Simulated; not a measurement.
```
CELL_PARAMETERS angstrom
5.39894 0.00000 0.00000
0.00000 5.39894 0.00000
0.00000 0.00000 7.04994
ATOMIC_POSITIONS crystal
Mg 0.00000 0.00000 0.00000
Zn 0.00000 0.00000 0.50000
O 0.00000 0.00000 0.25365
O 0.00000 0.00000 0.74635
```

Space group P4/mmm; a structure generated by program, which may or may not match a known phase.

Level of theory: DFT PBE, scalar-relativistic, plane waves, PAW.

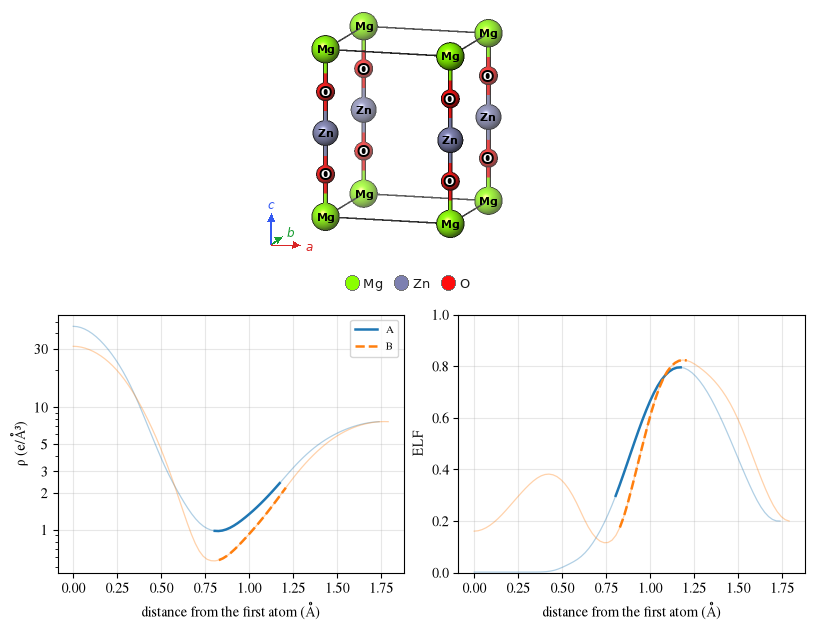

MgZnO2. Valence electron density and ELF along straight lines between neighbouring atoms. Thin, pale parts lie inside the atomic spheres. The structure is drawn too.

Core electrons are frozen (PAW), and the valence fields are smoothed inside the atomic spheres.

### Which curve belongs to which contact (Mg–O and Zn–O)? The first atom named is at distance zero.

Curve A: Zn–O (1.74 Å): ρ at the midpoint is about 1 e/Å³; the ELF peaks at about 0.80 in the valence shell of O, 0.6 Å from its nucleus, and is about 0.40 at the midpoint. Curve B: Mg–O (1.79 Å): ρ is about 0.65 e/Å³ halfway; the ELF peaks at about 0.80 in the valence shell of O, 0.6 Å from its nucleus, and is about 0.35 at the midpoint: a largely ionic contact.

Cost: the PBE cell relaxation behind this (4 atoms in its input) took 2.4 min on one thread of Arm Neoverse V2, with a peak memory of 0.48 GiB. Launch command: `dft run input.yaml --threads 1 --pin off --max-ram 2560MiB --backend cpu --events-out ev --progress --plain --runs-dir out`. The host was shared with other jobs. The program was a development build.
